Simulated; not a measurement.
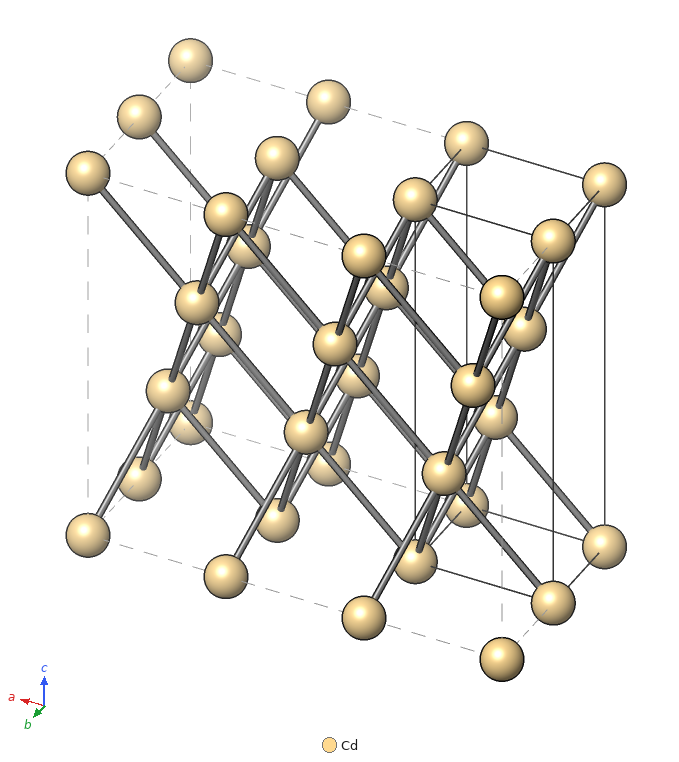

The figure gives a ball-and-stick picture of the atoms, viewed from a general direction. A block of 3×2×1 cells is shown, with one conventional unit cell in solid outline.

Cd, space group R-3m (No. 166), a = 3.39 Å, b = 3.39 Å, c = 6.56 Å, α = 90.00°, β = 90.00°, γ = 120.00°.

The calculation used DFT, PAW plane waves, r2SCAN, spin-orbit, with 500 eV cutoff, k-points about 0.23 Å⁻¹ apart, Fermi-Dirac smearing of 0.1 eV, no moments seeded, so the run stays non-magnetic, spinor wavefunctions.

### Metal or not?

No gap: in this calculation bands cross the Fermi level.

### How far is the cell from zero pressure?

The computed pressure is 2.9 GPa (compressed: it would expand). The stress isn't hydrostatic: its largest component is 7.1 GPa in size.

What is drawn is a generated cell, made by putting these elements into a known structure type (the compound may or may not exist in this form); it hasn't been relaxed. It went into a calculation with the program.

Timing: the run behind this took 11 s (wall time) on 2 threads (processor not recorded). The program was a development build.
